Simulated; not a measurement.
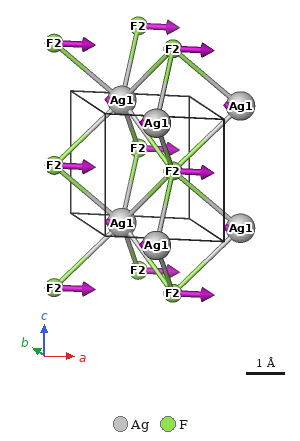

One vibrational mode of solid AgF (a generated structure) at the zone centre. The purple arrows give the relative displacements of the atoms. The picture is a ball-and-stick view of the cell of the calculation, seen slightly off an axis.

The calculation used DFT PBE, scalar-relativistic, plane waves, PAW.

The input:
```yaml
crystal:
  lattice:
    - [3.2532348818, 0.0, 0.0]
    - [-1.6266174409, 2.8173840521, 0.0]
    - [0.0, 0.0, 3.3193246796]
  atoms:
    - { symbol: Ag, position: [0.3333333333, 0.6666666667, 0.0] }
    - { symbol: F, position: [0.6666666667, 0.3333333333, 0.5] }
basis:
  ecutwfc: 420
kpoints:
  mp_grid: { grid: [18, 18, 16] }
hamiltonian:
  xc: pbe
scf:
  occupations: { method: fermi_dirac, width: 0.15 }
output:
  eigenvalues: true
phonons:
  method: dfpt
  eigenvectors: true
```

Run as
```bash
dft run input.yaml --threads 1 --pin off --max-ram 2048MiB --backend cpu --events-out ev --progress --plain --runs-dir out
```

The frequencies depend somewhat on the k-mesh and the smearing.

Give the symmetry, activity and frequency of this mode.

Answer. This is the E′ mode (doubly degenerate; one member of the set is drawn) at 126 cm⁻¹, the lowest optical level, infrared- and Raman-active by symmetry. The F sublattice moves against the Ag sublattice, along a; the kinetic energy is shared as F 85 %, Ag 15 %. In this calculation the crystal has no gap, so free carriers would screen its infrared response.

The PBE phonon run behind this took 2.5 min of wall time on one thread of Arm Neoverse V2, with a peak memory of 1.2 GiB. The host was shared, so the time is rough. The program was a development build.
